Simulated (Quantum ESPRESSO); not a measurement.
**Single-point calculation, with input and output: GaN**

System: GaN (2 atoms in the cell).
Method: Kohn-Sham DFT of a periodic cell, PBE, PseudoDojo 0.4 SR PBE stringent, no spin polarisation (Quantum ESPRESSO 7.5).

The structure was built on a prototype by a generator; it need not be a known phase.

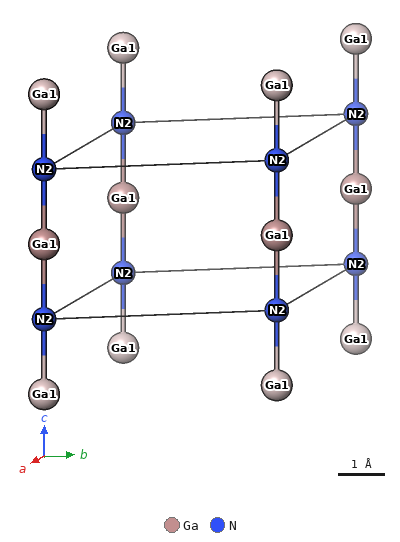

The structure as given in the input (ball-and-stick view of the cell of the calculation, seen slightly off an axis; neighbours outside the cell are drawn fainter; atoms are numbered from 1 in the order of the input). Near neighbours in the crystal (not all of them lie inside the picture): Ga has 2 N at 1.70 Å; N has 2 Ga at 1.70 Å.

Results in brief:

```tsv
quantity	value
outcome	converged
space group (tolerance 0.01 Å)	P6/mmm (191)
electrons treated	26
free energy	−7037.8745 eV
Fermi energy	0.301 eV
gap on the k-point mesh	1.18 eV
pressure	−0.01 GPa
largest force (length of the vector)	under 0.001 eV/Å
hardware	1 thread of Arm Neoverse V2, 24 GiB of memory available, shared host
wall time	3.6 min
peak memory	0.41 GiB
```

Input file:
```
&CONTROL
  calculation = 'scf'
  prefix = 'pwscf'
  outdir = './tmp'
  pseudo_dir = './pseudo'
  tprnfor = .true.
  tstress = .true.
  disk_io = 'nowf'
/
&SYSTEM
  ibrav = 0
  nat = 2
  ntyp = 2
  ecutwfc = 171
  nbnd = 20
  occupations = 'smearing'
  smearing = 'fd'
  degauss = 0.00734986
/
&ELECTRONS
  conv_thr = 4d-10
  electron_maxstep = 120
  mixing_beta = 0.5
/
ATOMIC_SPECIES
Ga    69.7230 Ga.upf
N     14.0070 N.upf
CELL_PARAMETERS angstrom
   5.2303800000    0.0000000000    0.0000000000
  -2.6151900000    4.5296400000    0.0000000000
   0.0000000000    0.0000000000    3.3901000000
ATOMIC_POSITIONS crystal
Ga     0.0000000000    0.0000000000    0.5000000000
N      0.0000000000    0.0000000000    0.0000000000
K_POINTS automatic
6 6 8 0 0 0
```

Launch command:
```bash
OMP_NUM_THREADS=1 pw.x -in pw.in > pw.out
```

The program's output:
```
This program is part of the open-source Quantum ESPRESSO suite
     for quantum simulation of materials; please cite
         "P. Giannozzi et al., J. Phys.:Condens. Matter 21 395502 (2009);
         "P. Giannozzi et al., J. Phys.:Condens. Matter 29 465901 (2017);
         "P. Giannozzi et al., J. Chem. Phys. 152 154105 (2020);
          URL
     in publications or presentations arising from this work. More details at

     Message from routine setup:
     using ibrav=0 with symmetry is DISCOURAGED, use correct ibrav instead

     G-vector sticks info
     --------------------
     sticks:   dense  smooth     PW     G-vecs:    dense   smooth      PW
     Sum        4615    4615   1273               163655   163655   23655

     Using Slab Decomposition

     bravais-lattice index     =            0
     lattice parameter (alat)  =       9.8840  a.u.
     unit-cell volume          =     542.0084 (a.u.)^3
     number of atoms/cell      =            2
     number of atomic types    =            2
     number of electrons       =        26.00
     number of Kohn-Sham states=           20
     kinetic-energy cutoff     =     171.0000  Ry
     charge density cutoff     =     684.0000  Ry
     scf convergence threshold =      4.0E-10
     mixing beta               =       0.5000
     number of iterations used =            8  plain     mixing
     Exchange-correlation= PBE
                           (   1   4   3   4   0   0   0)

     celldm(1)=   9.883986  celldm(2)=   0.000000  celldm(3)=   0.000000
     celldm(4)=   0.000000  celldm(5)=   0.000000  celldm(6)=   0.000000

     crystal axes: (cart. coord. in units of alat)
               a(1) = (   1.000000   0.000000   0.000000 )
               a(2) = (  -0.500000   0.866025   0.000000 )
               a(3) = (   0.000000   0.000000   0.648156 )

     reciprocal axes: (cart. coord. in units 2 pi/alat)
               b(1) = (  1.000000  0.577351 -0.000000 )
               b(2) = (  0.000000  1.154701  0.000000 )
               b(3) = (  0.000000 -0.000000  1.542839 )

     PseudoPot. # 1 for Ga read from file:
     Ga.upf
     Pseudo is Norm-conserving + core correction, Zval = 21.0
     Generated using ONCVPSP code by D. R. Hamann
     Using radial grid of 1902 points,  6 beta functions with:
                l(1) =   0
                l(2) =   0
                l(3) =   1
                l(4) =   1
                l(5) =   2
                l(6) =   2

     PseudoPot. # 2 for N  read from file:
     N.upf
     Pseudo is Norm-conserving + core correction, Zval =  5.0
     Generated using ONCVPSP code by D. R. Hamann
     Using radial grid of 1058 points,  4 beta functions with:
                l(1) =   0
                l(2) =   0
                l(3) =   1
                l(4) =   1

     atomic species   valence    mass     pseudopotential
     Ga               21.00    69.72300     Ga( 1.00)
     N                 5.00    14.00700     N ( 1.00)

     24 Sym. Ops., with inversion, found

   Cartesian axes

     site n.     atom                  positions (alat units)
         1        Ga     tau(   1) = (   0.0000000   0.0000000   0.3240778  )
         2        N      tau(   2) = (   0.0000000   0.0000000   0.0000000  )

     number of k points=    35  Fermi-Dirac smearing, width (Ry)=  0.0073
                       cart. coord. in units 2pi/alat
        k(    1) = (   0.0000000   0.0000000   0.0000000), wk =   0.0069444
        k(    2) = (   0.0000000   0.0000000   0.1928549), wk =   0.0138889
        k(    3) = (   0.0000000   0.0000000   0.3857099), wk =   0.0138889
        k(    4) = (   0.0000000   0.0000000   0.5785648), wk =   0.0138889
        k(    5) = (   0.0000000   0.0000000  -0.7714197), wk =   0.0069444
        k(    6) = (   0.0000000   0.1924502   0.0000000), wk =   0.0416667
        k(    7) = (   0.0000000   0.1924502   0.1928549), wk =   0.0833333
        k(    8) = (   0.0000000   0.1924502   0.3857099), wk =   0.0833333
        k(    9) = (   0.0000000   0.1924502   0.5785648), wk =   0.0833333
        k(   10) = (   0.0000000   0.1924502  -0.7714197), wk =   0.0416667
        k(   11) = (   0.0000000   0.3849003   0.0000000), wk =   0.0416667
        k(   12) = (   0.0000000   0.3849003   0.1928549), wk =   0.0833333
        k(   13) = (   0.0000000   0.3849003   0.3857099), wk =   0.0833333
        k(   14) = (   0.0000000   0.3849003   0.5785648), wk =   0.0833333
        k(   15) = (   0.0000000   0.3849003  -0.7714197), wk =   0.0416667
        k(   16) = (   0.0000000  -0.5773505   0.0000000), wk =   0.0208333
        k(   17) = (   0.0000000  -0.5773505   0.1928549), wk =   0.0416667
        k(   18) = (   0.0000000  -0.5773505   0.3857099), wk =   0.0416667
        k(   19) = (   0.0000000  -0.5773505   0.5785648), wk =   0.0416667
        k(   20) = (   0.0000000  -0.5773505  -0.7714197), wk =   0.0208333
        k(   21) = (   0.1666667   0.2886753   0.0000000), wk =   0.0416667
        k(   22) = (   0.1666667   0.2886753   0.1928549), wk =   0.0833333
        k(   23) = (   0.1666667   0.2886753   0.3857099), wk =   0.0833333
        k(   24) = (   0.1666667   0.2886753   0.5785648), wk =   0.0833333
        k(   25) = (   0.1666667   0.2886753  -0.7714197), wk =   0.0416667
        k(   26) = (   0.1666667   0.4811254   0.0000000), wk =   0.0833333
        k(   27) = (   0.1666667   0.4811254   0.1928549), wk =   0.1666667
        k(   28) = (   0.1666667   0.4811254   0.3857099), wk =   0.1666667
        k(   29) = (   0.1666667   0.4811254   0.5785648), wk =   0.1666667
        k(   30) = (   0.1666667   0.4811254  -0.7714197), wk =   0.0833333
        k(   31) = (   0.3333333   0.5773505   0.0000000), wk =   0.0138889
        k(   32) = (   0.3333333   0.5773505   0.1928549), wk =   0.0277778
        k(   33) = (   0.3333333   0.5773505   0.3857099), wk =   0.0277778
        k(   34) = (   0.3333333   0.5773505   0.5785648), wk =   0.0277778
        k(   35) = (   0.3333333   0.5773505  -0.7714197), wk =   0.0138889

     Dense  grid:   163655 G-vectors     FFT dimensions: (  90,  90,  54)

     Initial potential from superposition of free atoms

     starting charge      25.9973, renormalised to      26.0000
     Starting wfcs are   17 randomized atomic wfcs +    3 random wfcs

     Self-consistent Calculation

     iteration #  1     ecut=   171.00 Ry     beta= 0.50
     Davidson diagonalization with overlap
     ethr =  1.00E-02,  avg # of iterations =  6.6

     total energy              =    -516.85974223 Ry
     estimated scf accuracy    <       1.11490157 Ry

     iteration #  2     ecut=   171.00 Ry     beta= 0.50
     Davidson diagonalization with overlap
     ethr =  4.29E-03,  avg # of iterations =  2.2

     total energy              =    -517.12674257 Ry
     estimated scf accuracy    <       0.78394675 Ry

     iteration #  3     ecut=   171.00 Ry     beta= 0.50
     Davidson diagonalization with overlap
     ethr =  3.02E-03,  avg # of iterations =  2.2

     total energy              =    -517.27327429 Ry
     estimated scf accuracy    <       0.01627126 Ry

     iteration #  4     ecut=   171.00 Ry     beta= 0.50
     Davidson diagonalization with overlap
     ethr =  6.26E-05,  avg # of iterations =  3.2

     total energy              =    -517.27400627 Ry
     estimated scf accuracy    <       0.00205962 Ry

     iteration #  5     ecut=   171.00 Ry     beta= 0.50
     Davidson diagonalization with overlap
     ethr =  7.92E-06,  avg # of iterations =  3.1

     total energy              =    -517.27417914 Ry
     estimated scf accuracy    <       0.00027197 Ry

     iteration #  6     ecut=   171.00 Ry     beta= 0.50
     Davidson diagonalization with overlap
     ethr =  1.05E-06,  avg # of iterations =  2.5

     total energy              =    -517.27423069 Ry
     estimated scf accuracy    <       0.00000751 Ry

     iteration #  7     ecut=   171.00 Ry     beta= 0.50
     Davidson diagonalization with overlap
     ethr =  2.89E-08,  avg # of iterations =  2.0

     total energy              =    -517.27423256 Ry
     estimated scf accuracy    <       0.00000088 Ry

     iteration #  8     ecut=   171.00 Ry     beta= 0.50
     Davidson diagonalization with overlap
     ethr =  3.40E-09,  avg # of iterations =  1.4

     total energy              =    -517.27423263 Ry
     estimated scf accuracy    <       0.00000006 Ry

     iteration #  9     ecut=   171.00 Ry     beta= 0.50
     Davidson diagonalization with overlap
     ethr =  2.13E-10,  avg # of iterations =  2.1

     total energy              =    -517.27423265 Ry
     estimated scf accuracy    <       0.00000001 Ry

     iteration # 10     ecut=   171.00 Ry     beta= 0.50
     Davidson diagonalization with overlap
     ethr =  4.47E-11,  avg # of iterations =  1.3

     total energy              =    -517.27423265 Ry
     estimated scf accuracy    <          1.6E-09 Ry

     iteration # 11     ecut=   171.00 Ry     beta= 0.50
     Davidson diagonalization with overlap
     ethr =  6.08E-12,  avg # of iterations =  2.0

     End of self-consistent calculation

          k = 0.0000 0.0000 0.0000 ( 20529 PWs)   bands (ev):

  -143.6562 -94.4592 -94.4592 -94.2756 -16.9143 -14.7772 -14.7772 -14.6623
   -14.6622 -11.9961  -4.2483  -2.1269  -2.1269   0.7385   5.6577   7.1207
     7.1207   7.7859   7.7859   9.3141

          k = 0.0000 0.0000 0.1929 ( 20483 PWs)   bands (ev):

  -143.6562 -94.4592 -94.4592 -94.2755 -16.7724 -14.7767 -14.7767 -14.6799
   -14.6799 -12.1268  -4.8565  -1.9419  -1.9419   1.4174   6.0594   6.7059
     6.7059   7.9846   7.9846   9.5178

          k = 0.0000 0.0000 0.3857 ( 20499 PWs)   bands (ev):

  -143.6562 -94.4592 -94.4592 -94.2755 -16.3725 -14.7754 -14.7754 -14.7220
   -14.7220 -12.5196  -5.9059  -1.4347  -1.4347   2.6945   5.6662   5.6662
     6.9989   8.5796   8.5796  10.1280

          k = 0.0000 0.0000 0.5786 ( 20528 PWs)   bands (ev):

  -143.6562 -94.4592 -94.4592 -94.2754 -15.8268 -14.7742 -14.7742 -14.7633
   -14.7633 -13.0908  -6.6564  -0.7873  -0.7873   3.9844   4.5283   4.5283
     6.9590   9.5609   9.5609  10.4807

          k = 0.0000 0.0000-0.7714 ( 20450 PWs)   bands (ev):

  -143.6562 -94.4592 -94.4592 -94.2754 -15.5018 -14.7802 -14.7802 -14.7736
   -14.7736 -13.4366  -6.9119  -0.4418  -0.4418   3.9925   3.9925   4.9149
     6.1036  10.6243  10.6243  11.0874

          k = 0.0000 0.1925 0.0000 ( 20515 PWs)   bands (ev):

  -143.6562 -94.4592 -94.4592 -94.2756 -16.9139 -14.7772 -14.7770 -14.6623
   -14.6623 -11.9915  -4.2472  -2.2227  -2.1451   0.9298   5.3028   6.6953
     6.8108   7.9211   8.4554  10.6886

          k = 0.0000 0.1925 0.1929 ( 20498 PWs)   bands (ev):

  -143.6562 -94.4592 -94.4592 -94.2755 -16.7720 -14.7767 -14.7765 -14.6800
   -14.6799 -12.1228  -4.8506  -2.0332  -1.9596   1.6172   5.5044   6.4955
     6.7888   7.7490   8.5472  10.8794

          k = 0.0000 0.1925 0.3857 ( 20467 PWs)   bands (ev):

  -143.6562 -94.4592 -94.4592 -94.2755 -16.3723 -14.7754 -14.7752 -14.7221
   -14.7220 -12.5168  -5.8956  -1.5151  -1.4506   2.8814   5.3437   5.5581
     7.1658   7.9293   9.0175  11.0420

          k = 0.0000 0.1925 0.5786 ( 20462 PWs)   bands (ev):

  -143.6562 -94.4592 -94.4592 -94.2754 -15.8267 -14.7742 -14.7740 -14.7634
   -14.7633 -13.0890  -6.6444  -0.8463  -0.7992   3.7285   4.4514   4.8207
     7.1502   8.8314   9.9416  10.6468

          k = 0.0000 0.1925-0.7714 ( 20470 PWs)   bands (ev):

  -143.6562 -94.4592 -94.4592 -94.2754 -15.5018 -14.7804 -14.7803 -14.7736
   -14.7735 -13.4352  -6.8995  -0.4821  -0.4503   3.5099   3.9194   5.4412
     6.3838   9.9748  10.4425  11.1627

          k = 0.0000 0.3849 0.0000 ( 20466 PWs)   bands (ev):

  -143.6562 -94.4592 -94.4592 -94.2756 -16.9132 -14.7772 -14.7766 -14.6624
   -14.6623 -11.9824  -4.2451  -2.3921  -2.1809   1.3276   4.6868   6.0203
     6.5458   9.0225   9.7718  12.7881

          k = 0.0000 0.3849 0.1929 ( 20445 PWs)   bands (ev):

  -143.6562 -94.4592 -94.4592 -94.2755 -16.7714 -14.7767 -14.7761 -14.6801
   -14.6799 -12.1147  -4.8385  -2.1988  -1.9945   2.0607   4.7309   6.2542
     6.2656   8.6393   9.8173  12.3591

          k = 0.0000 0.3849 0.3857 ( 20474 PWs)   bands (ev):

  -143.6562 -94.4592 -94.4592 -94.2755 -16.3718 -14.7754 -14.7749 -14.7223
   -14.7220 -12.5112  -5.8746  -1.6649  -1.4819   3.3467   4.6691   5.3847
     7.0154   8.0182  10.1365  11.5865

          k = 0.0000 0.3849 0.5786 ( 20451 PWs)   bands (ev):

  -143.6562 -94.4592 -94.4592 -94.2754 -15.8265 -14.7741 -14.7736 -14.7637
   -14.7634 -13.0854  -6.6200  -0.9590  -0.8228   3.4086   4.3123   5.2171
     7.5964   8.2231  10.3775  10.8976

          k = 0.0000 0.3849-0.7714 ( 20470 PWs)   bands (ev):

  -143.6562 -94.4592 -94.4592 -94.2754 -15.5018 -14.7807 -14.7803 -14.7736
   -14.7731 -13.4322  -6.8743  -0.5594  -0.4671   2.9808   3.7839   6.0078
     7.1410   9.2732   9.4665  11.3953

          k = 0.0000-0.5774 0.0000 ( 20464 PWs)   bands (ev):

  -143.6562 -94.4592 -94.4592 -94.2756 -16.9129 -14.7772 -14.7764 -14.6624
   -14.6623 -11.9778  -4.2441  -2.4684  -2.1986   1.5473   4.3777   5.7973
     6.4611  10.2781  11.1102  11.8239

          k = 0.0000-0.5774 0.1929 ( 20476 PWs)   bands (ev):

  -143.6562 -94.4592 -94.4592 -94.2755 -16.7710 -14.7767 -14.7759 -14.6801
   -14.6800 -12.1106  -4.8322  -2.2750  -2.0117   2.3352   4.3396   6.0625
     6.1696   9.4738  11.2258  11.5299

          k = 0.0000-0.5774 0.3857 ( 20464 PWs)   bands (ev):

  -143.6562 -94.4592 -94.4592 -94.2755 -16.3715 -14.7754 -14.7747 -14.7224
   -14.7221 -12.5083  -5.8639  -1.7353  -1.4974   3.8931   4.0335   5.3123
     6.8508   8.4059  11.0180  11.3253

          k = 0.0000-0.5774 0.5786 ( 20448 PWs)   bands (ev):

  -143.6562 -94.4592 -94.4592 -94.2754 -15.8263 -14.7741 -14.7735 -14.7638
   -14.7634 -13.0836  -6.6076  -1.0130  -0.8345   3.2813   4.2489   5.3681
     7.8945   8.1346   9.7874  11.6275

          k = 0.0000-0.5774-0.7714 ( 20428 PWs)   bands (ev):

  -143.6562 -94.4592 -94.4592 -94.2754 -15.5018 -14.7808 -14.7804 -14.7736
   -14.7730 -13.4308  -6.8615  -0.5965  -0.4755   2.7844   3.7207   6.1889
     8.1100   8.2362   9.3637  11.5784

          k = 0.1667 0.2887 0.0000 ( 20491 PWs)   bands (ev):

  -143.6562 -94.4592 -94.4592 -94.2756 -16.9134 -14.7771 -14.7767 -14.6623
   -14.6623 -11.9847  -4.2456  -2.3357  -2.1900   1.2269   4.9061   5.7381
     7.5265   7.7939   9.7010  13.0544

          k = 0.1667 0.2887 0.1929 ( 20497 PWs)   bands (ev):

  -143.6562 -94.4592 -94.4592 -94.2755 -16.7715 -14.7766 -14.7762 -14.6800
   -14.6799 -12.1167  -4.8416  -2.1431  -2.0033   1.9426   5.0175   5.7058
     7.4767   7.6016   9.5808  12.7071

          k = 0.1667 0.2887 0.3857 ( 20462 PWs)   bands (ev):

  -143.6562 -94.4592 -94.4592 -94.2755 -16.3719 -14.7754 -14.7750 -14.7222
   -14.7221 -12.5126  -5.8800  -1.6141  -1.4897   3.2056   4.9977   5.2144
     7.4727   7.6088   9.7011  11.6720

          k = 0.1667 0.2887 0.5786 ( 20442 PWs)   bands (ev):

  -143.6562 -94.4592 -94.4592 -94.2754 -15.8265 -14.7741 -14.7738 -14.7636
   -14.7634 -13.0863  -6.6261  -0.9204  -0.8283   3.5113   4.2472   5.2055
     7.4631   8.3658  10.4104  10.9143

          k = 0.1667 0.2887-0.7714 ( 20458 PWs)   bands (ev):

  -143.6562 -94.4592 -94.4592 -94.2754 -15.5018 -14.7806 -14.7803 -14.7736
   -14.7733 -13.4330  -6.8806  -0.5330  -0.4707   3.1396   3.7327   5.9490
     6.9050   9.6329   9.6676  10.9763

          k = 0.1667 0.4811 0.0000 ( 20466 PWs)   bands (ev):

  -143.6562 -94.4592 -94.4592 -94.2756 -16.9129 -14.7770 -14.7765 -14.6624
   -14.6623 -11.9778  -4.2441  -2.4261  -2.2467   1.5566   4.5128   5.2301
     7.4285   8.9972  10.8665  11.4089

          k = 0.1667 0.4811 0.1929 ( 20449 PWs)   bands (ev):

  -143.6562 -94.4592 -94.4592 -94.2755 -16.7710 -14.7765 -14.7760 -14.6801
   -14.6800 -12.1106  -4.8323  -2.2332  -2.0585   2.3397   4.5066   5.2499
     7.3186   8.7209  10.5441  11.4197

          k = 0.1667 0.4811 0.3857 ( 20471 PWs)   bands (ev):

  -143.6562 -94.4592 -94.4592 -94.2755 -16.3715 -14.7753 -14.7748 -14.7223
   -14.7221 -12.5083  -5.8640  -1.6970  -1.5392   3.7323   4.3901   4.9584
     7.3530   8.1336  10.4874  11.3693

          k = 0.1667 0.4811 0.5786 ( 20467 PWs)   bands (ev):

  -143.6562 -94.4592 -94.4592 -94.2754 -15.8263 -14.7740 -14.7736 -14.7638
   -14.7635 -13.0836  -6.6077  -0.9837  -0.8653   3.3785   4.0074   5.5590
     7.9011   8.1354  10.2343  10.9104

          k = 0.1667 0.4811-0.7714 ( 20480 PWs)   bands (ev):

  -143.6562 -94.4592 -94.4592 -94.2754 -15.5018 -14.7807 -14.7804 -14.7735
   -14.7731 -13.4308  -6.8615  -0.5766  -0.4964   2.9009   3.5131   6.3417
     7.8055   8.8026   9.5804  10.6811

          k = 0.3333 0.5774 0.0000 ( 20430 PWs)   bands (ev):

  -143.6562 -94.4592 -94.4592 -94.2756 -16.9127 -14.7767 -14.7767 -14.6624
   -14.6623 -11.9755  -4.2436  -2.3624  -2.3624   1.6879   4.6589   4.6589
     8.8005   8.8005   9.2030  13.1576

          k = 0.3333 0.5774 0.1929 ( 20469 PWs)   bands (ev):

  -143.6562 -94.4592 -94.4592 -94.2755 -16.7709 -14.7762 -14.7762 -14.6801
   -14.6800 -12.1086  -4.8292  -2.1714  -2.1713   2.5104   4.6392   4.6392
     8.4797   8.4797   9.4350  12.4418

          k = 0.3333 0.5774 0.3857 ( 20463 PWs)   bands (ev):

  -143.6562 -94.4592 -94.4592 -94.2755 -16.3714 -14.7750 -14.7750 -14.7223
   -14.7222 -12.5069  -5.8587  -1.6411  -1.6411   4.1891   4.3528   4.3528
     7.9746   7.9746   9.9968  11.8317

          k = 0.3333 0.5774 0.5786 ( 20490 PWs)   bands (ev):

  -143.6562 -94.4592 -94.4592 -94.2754 -15.8263 -14.7738 -14.7738 -14.7637
   -14.7637 -13.0827  -6.6015  -0.9416  -0.9416   3.5931   3.5931   5.7918
     8.1284   8.1284  10.1207  10.9473

          k = 0.3333 0.5774-0.7714 ( 20448 PWs)   bands (ev):

  -143.6562 -94.4592 -94.4592 -94.2754 -15.5018 -14.7806 -14.7806 -14.7733
   -14.7733 -13.4300  -6.8552  -0.5483  -0.5483   3.1058   3.1058   6.5642
     8.5389   8.5389   9.7582  10.2268

     the Fermi energy is     0.3010 ev

!    total energy              =    -517.27423265 Ry
     estimated scf accuracy    <          8.2E-12 Ry
     smearing contrib. (-TS)   =      -0.00001943 Ry
     internal energy E=F+TS    =    -517.27421322 Ry

     The total energy is F=E-TS. E is the sum of the following terms:
     one-electron contribution =    -634.58278717 Ry
     hartree contribution      =     311.03088744 Ry
     xc contribution           =     -57.68996235 Ry
     ewald contribution        =    -136.03235114 Ry

     convergence has been achieved in  11 iterations

     Forces acting on atoms (cartesian axes, Ry/au):

     atom    1 type  1   force =     0.00000000    0.00000000    0.00000000
     atom    2 type  2   force =     0.00000000   -0.00000000    0.00000000

     Total force =     0.000000     Total SCF correction =     0.000000

     Computing stress (Cartesian axis) and pressure

          total   stress  (Ry/bohr**3)                   (kbar)     P=       -0.07
   0.00000321   0.00000000   0.00000000            0.47        0.00        0.00
   0.00000000   0.00000321  -0.00000000            0.00        0.47       -0.00
   0.00000000  -0.00000000  -0.00000784            0.00       -0.00       -1.15

=------------------------------------------------------------------------------=
   JOB DONE.
=------------------------------------------------------------------------------=
```

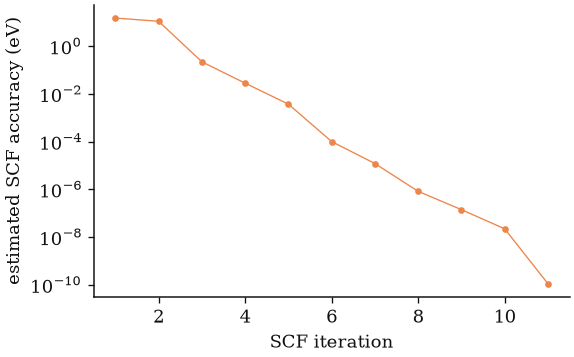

Convergence of the self-consistent field: estimated SCF accuracy against the iteration. The field takes 11 iterations in all.
